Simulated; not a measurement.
Read the following structure.

```
CELL_PARAMETERS angstrom
3.62493 0.00000 0.00000
0.00000 3.62493 0.00000
0.00000 0.00000 3.62493
ATOMIC_POSITIONS crystal
Tb 0.00000 0.00000 0.00000
Zn 0.50000 0.50000 0.50000
```

Work out the structure from the coordinates.

Answer. The formula is TbZn. Its lattice is primitive cubic, its space group Pm-3m (No. 221). Structure type: caesium chloride (CsCl, B2) type. The cell has 2 atoms, namely 1 Tb, 1 Zn. Tb is linked to eight Zn in a cubic arrangement at 3.14 Å. Zn is linked to eight Tb in a cubic arrangement at 3.14 Å. The bonds build a three-dimensional framework.

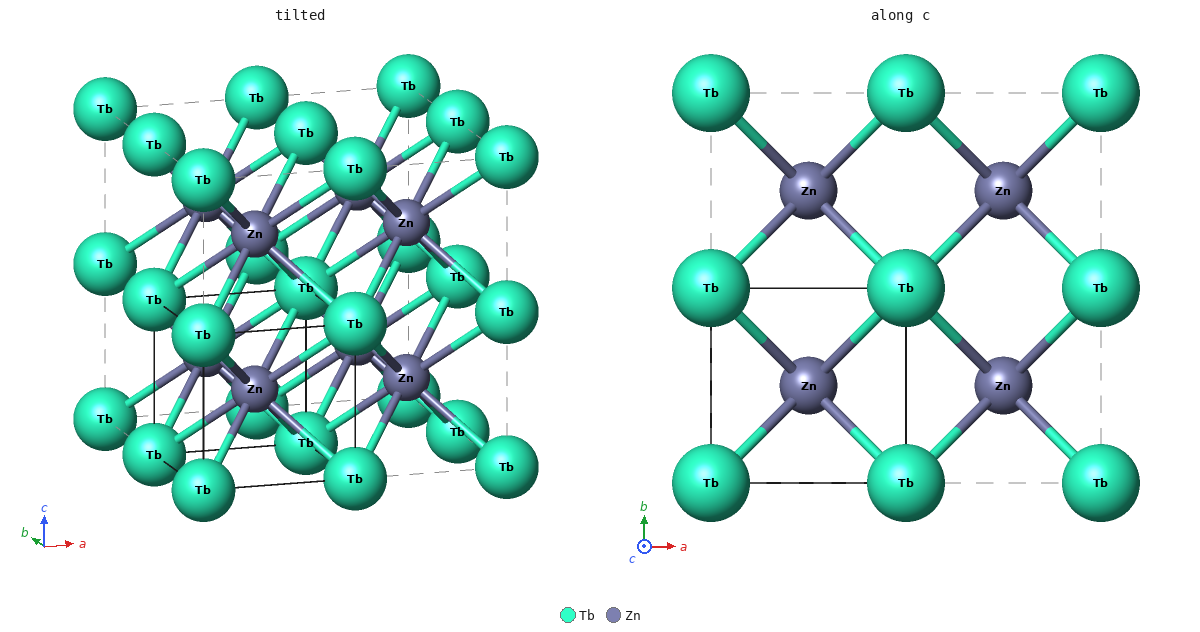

Shown here is a ball-and-stick view of the crystal, taken slightly off an axis and along the c axis. The structure is repeated 2×2×2 times; solid lines mark one conventional unit cell.

The structure was taken from a structure type known for this compound. The cell was then strained or its atoms displaced on purpose. A calculation with the program used it as input.

Cost: the PBE+U single point behind this (2 atoms in its input) needed 6.8 s (wall time) on 2 threads of Arm Neoverse V1, with a peak memory of 0.41 GiB. The host was shared, so the time is rough. The program was a development build.
